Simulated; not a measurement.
## Electronic structure of Li2Ca in real space

```
Li Ca
1.0
     5.50213    0.00000    0.00000
    -2.75106    4.76498    0.00000
     0.00000    0.00000    6.47797
Li Ca
4 2
Direct
  0.33333 0.66667 0.24970
  0.66667 0.33333 0.74970
  0.00000 0.00000 0.99974
  0.00000 0.00000 0.49974
  0.33333 0.66667 0.75000
  0.66667 0.33333 0.25000
```

Space group P6₃/mmc; a generated structure, not necessarily the stable one.

Level of theory: DFT PBE, scalar-relativistic, plane waves, PAW.

In a PAW calculation such maps are meaningful between the atoms, not at the nuclei.

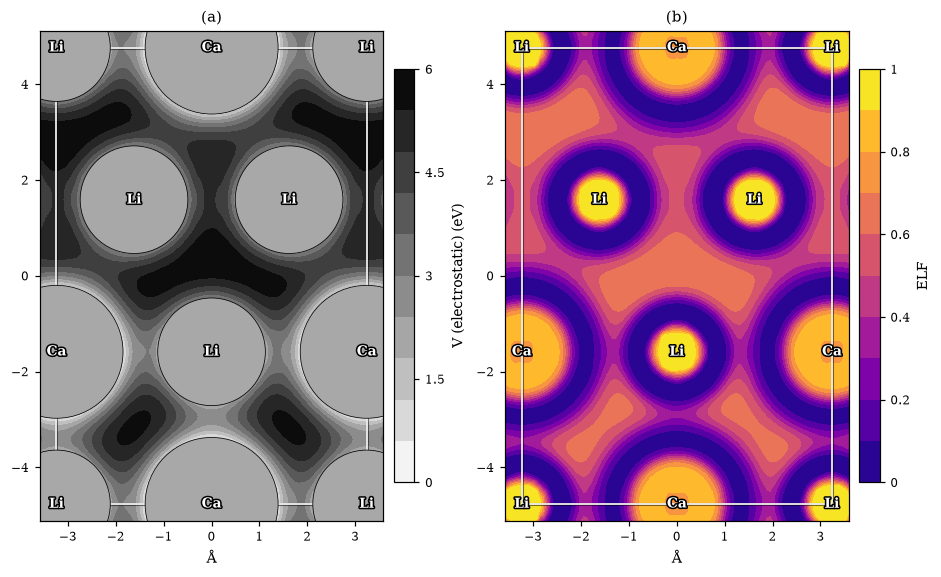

Figure 1. (a) electrostatic potential energy of an electron; (b) electron localisation function on the (110) plane of the conventional cell. Grey discs cover the atomic cores in the potential map.

Question: Read the bonding off the picture.

Answer: Atoms in the plane: Li and Ca.
Li–Ca (3.18 Å): the ELF is about 0.15 at the midpoint: no localised pair shows between them.
Li–Ca (3.24 Å): the ELF is about 0.15 at the midpoint (no shared electron pair shows on this line).
Li–Ca (3.56 Å): the ELF is about 0.30 at the midpoint (no shared electron pair shows on this line).
The features right at Li and Ca lie inside the PAW spheres, where the map follows smoothed inner orbitals and isn't to be read closely.
Outside the cores the potential energy rises away from the atoms and is highest about 2.0 Å from the nearest atoms; its zero is arbitrary.

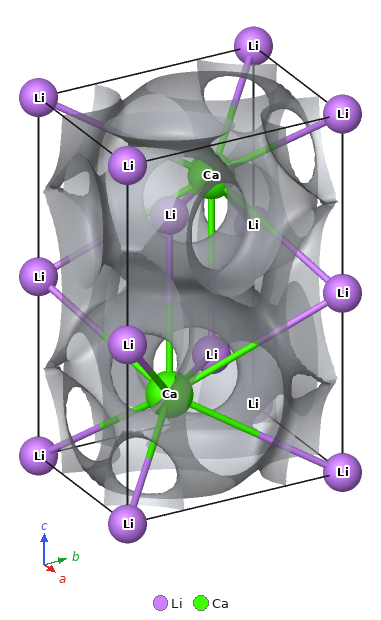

Figure 2. Isosurface of the electron localisation function at 0.55 (grey), seen slightly off an axis. Core shells and regions of very low density are left out. Sticks mark near contacts.

Question: Where are the electrons localised?

Answer: At this value the surface marks out one network that runs through the whole crystal, counted in one cell of 6 atoms. Any copies at cell faces, edges or corners count once.

Question: Does the calculation make it a metal, or give it a gap?

Answer: It has no gap at the Fermi level in this calculation.

Time and hardware: the PBE cell relaxation behind this (6 atoms in its input) took 12 s of wall time on one thread of AMD EPYC 9R45 (Zen 5), with a peak memory of 0.48 GiB. The command was `dft run input.yaml --threads 1 --pin off --max-ram 2560MiB --backend cpu --events-out ev --progress --plain --runs-dir out`. The host was shared with other jobs. The program was a development build.
